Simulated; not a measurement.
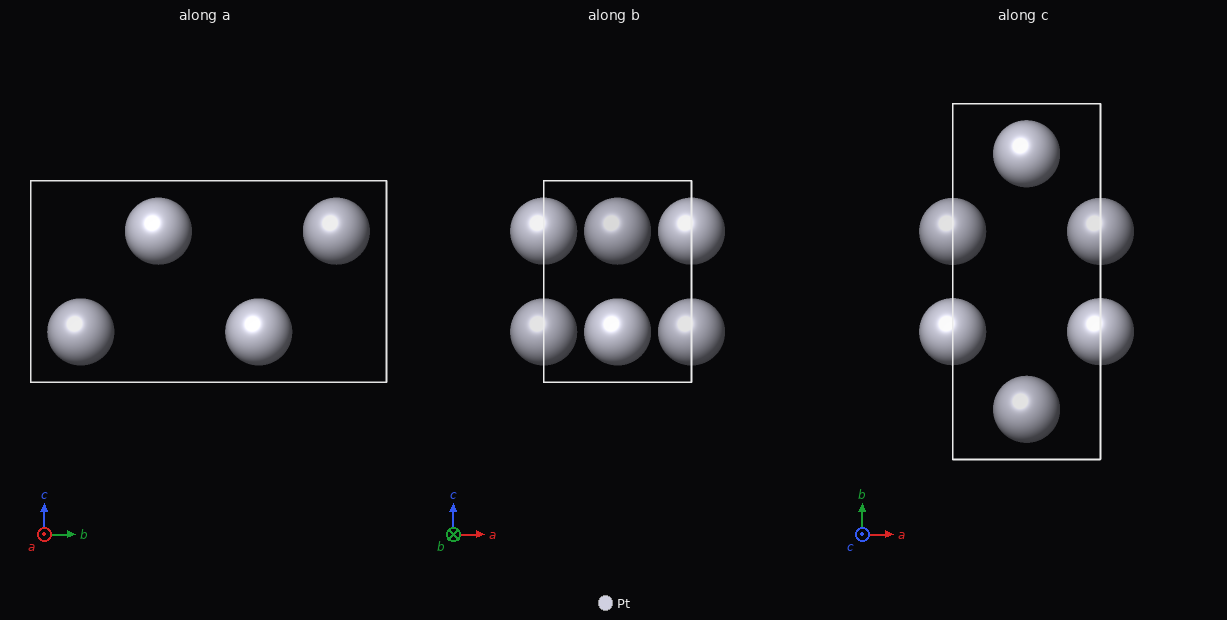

The crystal in a spheres-only representation, seen along the a axis, along the b axis and along the c axis. The edges of the conventional unit cell are marked.

Lattice parameters: a = 2.835 Å, b = 6.825 Å, c = 3.866 Å, α = 90.00°, β = 90.00°, γ = 90.00°.

**Put the structure into a table of Wyckoff sites, with free fractional coordinates to two decimals.**

Space group Cmcm (No. 63).
```
atom  site     x     y     z
  Pt    4c  0.50  0.14  0.25
```

Origin of the cell: a structure type filled with this element by a generator (whether the element takes this form wasn't checked). Earlier steps of the study may have refined or changed the cell and positions. A calculation with the program used it as input.

At this level of theory the cell isn't at rest (stretched, at -18 GPa), so its distances can differ from those at equilibrium, the more so the softer the solid.

A run of the PBE equation of state behind this (2 atoms in its input) needed 67 s on 2 threads of Arm Neoverse V1, with a peak memory of 0.78 GiB. The host was shared, and the program was a development build.
